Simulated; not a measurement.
System: Na (space group Pm-3m).

Method: plane-wave DFT, scalar-relativistic PAW made under PBE with cores redone for the functional, no dispersion; the given relaxed cell is scaled uniformly, energy at zero smearing counts from the unscaled cell, pressure at the given Fermi-Dirac smearing is positive in compression. All runs: no spin polarisation.

smearing width 0.1 eV; k mesh 10×10×10.

Settings that differ: r2SCAN: wave cutoff 500 eV; PBE: wave cutoff 420 eV; V(given) differs: r2SCAN 39.94 Å³/atom, PBE 39.81 Å³/atom.

Predict the energy change per atom against V/V(given), with one curve for each functional. The cases: r2SCAN; PBE.

The fitted equilibrium volumes, smallest first, are PBE 39.62, r2SCAN 39.74 Å³/atom. The fitted bulk moduli, smallest first, are PBE 6.18, r2SCAN 6.35 GPa.

r2SCAN:
| V/V(given) | energy change per atom (meV) |
| --- | --- |
| 0.88 | 12.63 |
| 0.92 | 5.02 |
| 0.96 | 1.01 |
| 1.00 | 0.00 |
| 1.04 | 1.49 |
| 1.08 | 5.05 |
| 1.12 | 10.36 |

PBE:
| V/V(given) | energy change per atom (meV) |
| --- | --- |
| 0.88 | 12.41 |
| 0.92 | 4.92 |
| 0.96 | 1.00 |
| 1.00 | 0.00 |
| 1.04 | 1.42 |
| 1.08 | 4.85 |
| 1.12 | 9.94 |

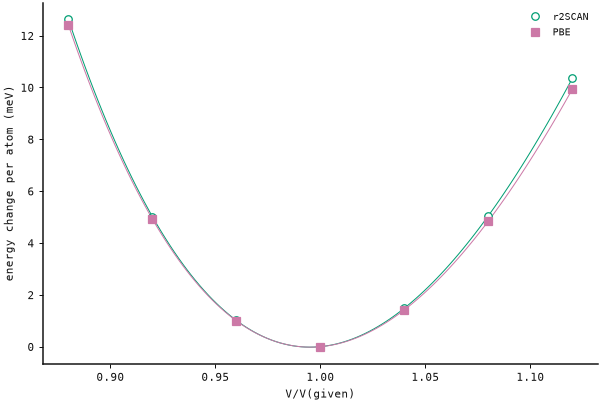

Wall times: PBE equation of state (7 runs), 0.98 to 2.5 s each; r2SCAN equation of state (7 runs), 3 to 7.3 s each. They ran on one thread of Intel Xeon Platinum 8259CL (Skylake/Cascade Lake). The times give a sense of scale, and aren't a controlled comparison. The hosts were shared, so the times are rough. The program was a development build.
